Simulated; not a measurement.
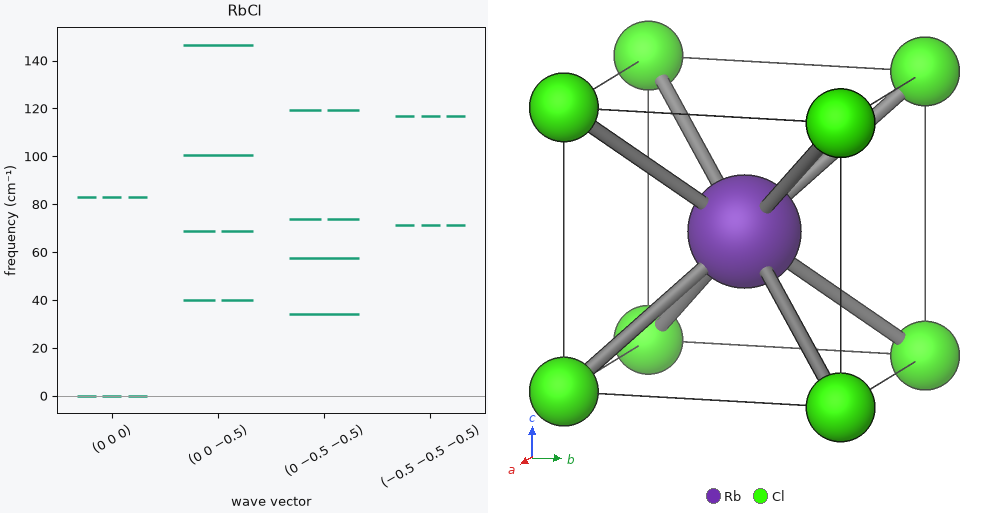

Phonon frequencies at several wave vectors (in fractions of the reciprocal vectors of the given cell) for RbCl, space group Pm-3m (No. 221) (cell built by us, not taken from a database). Imaginary frequencies are drawn as negative. The cell is drawn beside the plot.

No frequency is imaginary, so the structure is stable to these displacements at the wave vectors computed. The highest mode among the wave vectors computed lies at 146.5 cm⁻¹, at (0 0 −0.5) (at the zone centre itself the field of polar modes is left out).

Calculation: harmonic phonon frequencies at the irreducible points of a q mesh with atoms at rest in the given cell, q in fractions of the reciprocal cell vectors, no long-range term at q = 0, imaginary frequencies are negative, the first points where there are many; plane waves with PAW datasets. Level: PBE, no spin polarisation.

wave cutoff 420 eV; k mesh 6×6×6; occupations fixed; pressure 0 GPa; phonon method linear response; q mesh 2×2×2.

The given structure:
```xyz
2
Lattice="4.0025 0.0000 0.0000 0.0000 4.0025 0.0000 0.0000 0.0000 4.0025" Properties=species:S:1:pos:R:3 pbc="T T T"
Rb    2.0012    2.0012    2.0012
Cl    0.0000    0.0000    0.0000
```

Timing: the PBE phonon run behind this took 56 s (wall time) on one thread of Arm Neoverse V2, with a peak memory of 0.48 GiB. Command: `dft run input.yaml --threads 1 --pin off --max-ram 2048MiB --backend cpu --events-out ev --progress --plain --runs-dir out`. The host was shared, and the program was a development build.
